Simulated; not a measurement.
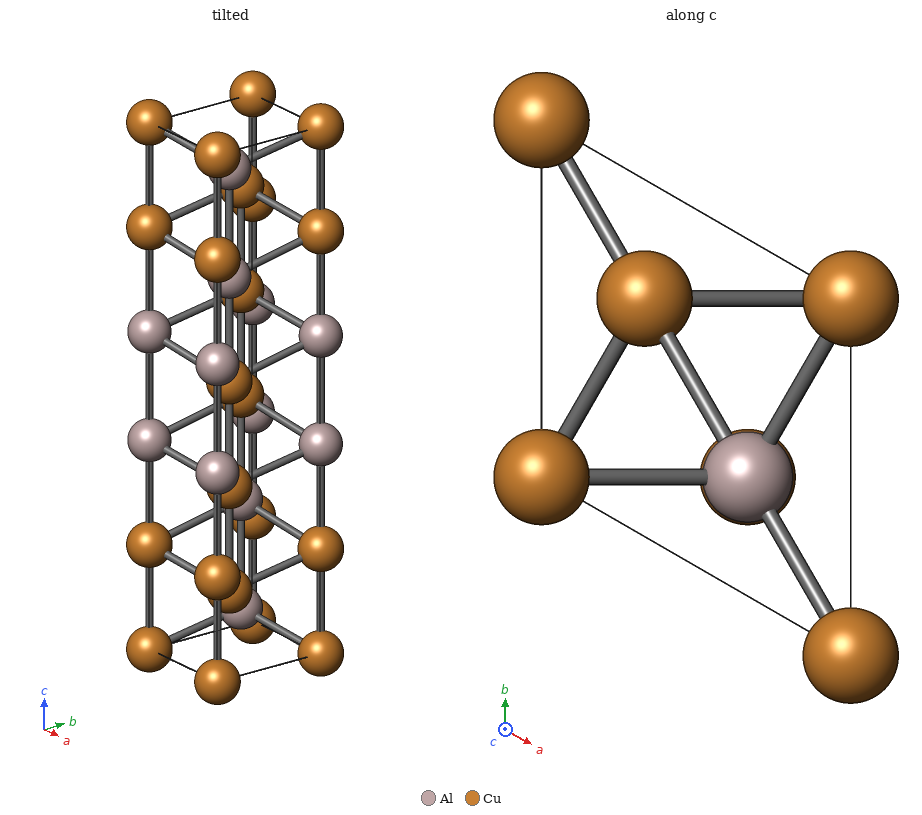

Ball-and-stick representation of a periodic structure, projected slightly off an axis and along the c axis. The edges of the conventional unit cell are marked. Cell: a = 4.17 Å, b = 4.17 Å, c = 13.00 Å, α = 90.00°, β = 90.00°, γ = 120.00°.

The model was built from a structure type filled with these elements by a generator (whether the compound takes this form wasn't checked). Earlier steps of the study, as a rule a relaxation of our own, may have changed the cell and positions, so they can lie some per cent off the listed ones. It was run through an electronic-structure code as a DFT input.

> Describe the crystal.

The formula is Al2Cu3. The lattice is rhombohedral (trigonal R) and the space group R-3m (No. 166). Counting shared atoms by their share gives 6 Al, 9 Cu, or 15 atoms. The numbers of neighbours within bonding distance are Al 8 and Cu 8.

Electronic-structure method: DFT PBE, scalar-relativistic, plane waves, PAW. Parameters: plane-wave cutoff 420 eV, k-points about 0.15 Å⁻¹ apart, Gaussian smearing of 0.1 eV, no spin polarisation.

> Does it come out as a metal, or with a gap?

No gap: in this calculation bands cross the Fermi level.

> What are the atomic charges by Bader's partition?

Al +1.17 e; Cu -1.04 to -0.65 e.

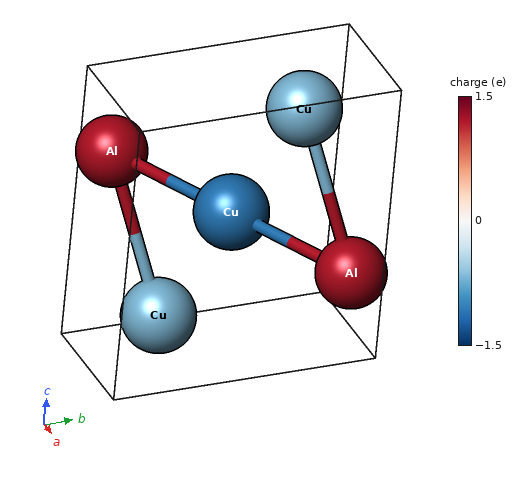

The atoms coloured by those charges. The run's cell of 5 atoms is drawn in a reduced setting, so axes and origin can differ from the first picture.

> Is the structure in equilibrium?

Yes. All forces vanish to within 0.01 eV/Å. The pressure is 0.0 GPa, close to zero.

Run time: the PBE single point behind this (5 atoms in its input) took 4.7 min (wall time) on one thread of Intel Xeon at 2.5 GHz (Skylake/Cascade Lake), with a peak memory of 0.85 GiB. Command: `dft run input.yaml --threads 1 --pin off --max-ram 2560MiB --backend cpu --events-out ev --progress --plain --runs-dir out`. The host was shared, and the program was a development build.
